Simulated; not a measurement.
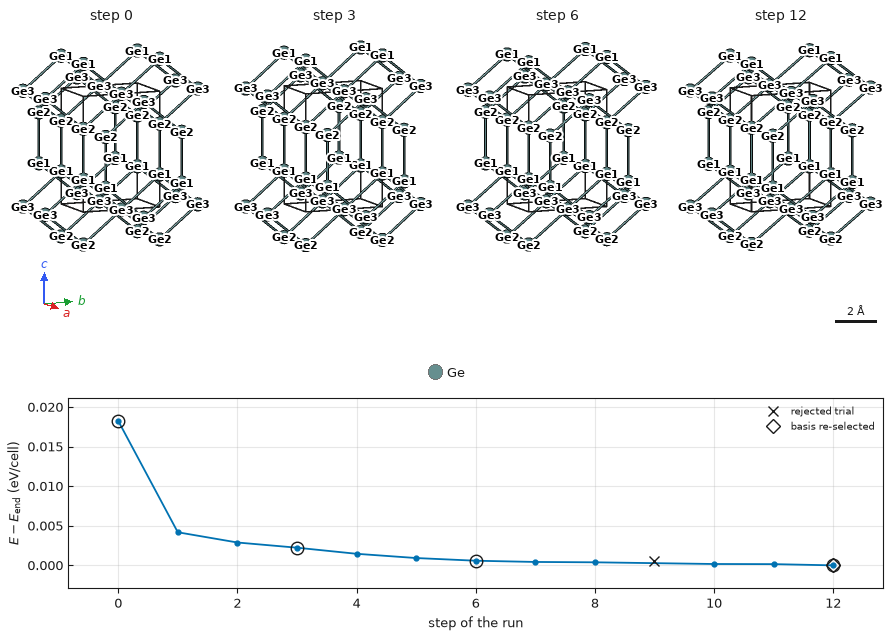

Frames of a relaxation of crystalline Ge (a generated structure, set up in Pmmm), marked on the history of the run. Style: ball-and-stick. Shown: the cell of the calculation, slightly off an axis.

Computed with DFT PBE, scalar-relativistic, plane waves, PAW. (plane-wave cutoff 420 eV; k-point mesh 16 × 12 × 8; occupations gaussian; smearing width 0.1 eV; no spin polarisation; cell and atoms relaxed; force threshold 0.01 eV/Å; at most 80 steps)

### What happens along the run?

The largest moves relative to the cell, 0.019 Å, are those of Ge1 and Ge2. Ge1 goes along −c. The drawn cell changes as follows: a 2.790 → 2.685 Å (−3.7 %), b 4.113 → 4.284 Å (+4.2 %), c 5.809 → 5.827 Å (+0.3 %); the volume changes by +0.6 %. Some distances before and after: Ge1–Ge1 2.790 → 2.685 Å, Ge1–Ge3 2.623 → 2.682 Å, Ge1–Ge2 2.553 → 2.599 Å. Among the angles between lasting bonds that change: Ge3–Ge1–Ge3 103.3° → 106.0°, Ge1–Ge3–Ge2 76.7° → 74.0°. The space group stays Pmmm (No. 47). After 10 accepted moves (12 points after the start) the energy has fallen by 18.2 meV per cell of the calculation. Largest force component: 0.026 eV/Å at the start, 0.0018 eV/Å at the end. Pressure: 0.20 GPa at the start and 0.00 GPa at the end. The line search rejected the trial step at point 9 of the run, counted from 0. The SCF was repeated once at an unchanged geometry on a basis and grid sized afresh for the cell, which shifted the energy by 0.2 meV per cell of the calculation at most. The run took 6 min on 1 thread of Arm Neoverse V2, on a shared host, peak memory 0.65 GiB. Energy changes below include the shifts from bases selected anew. From step 0 to 3: volume −0.1 %, energy −16.0 meV per cell of the calculation. From step 3 to 6: volume +0.3 %, energy −1.6 meV per cell of the calculation. From step 6 to 12: volume +0.4 %, energy −0.6 meV per cell of the calculation.
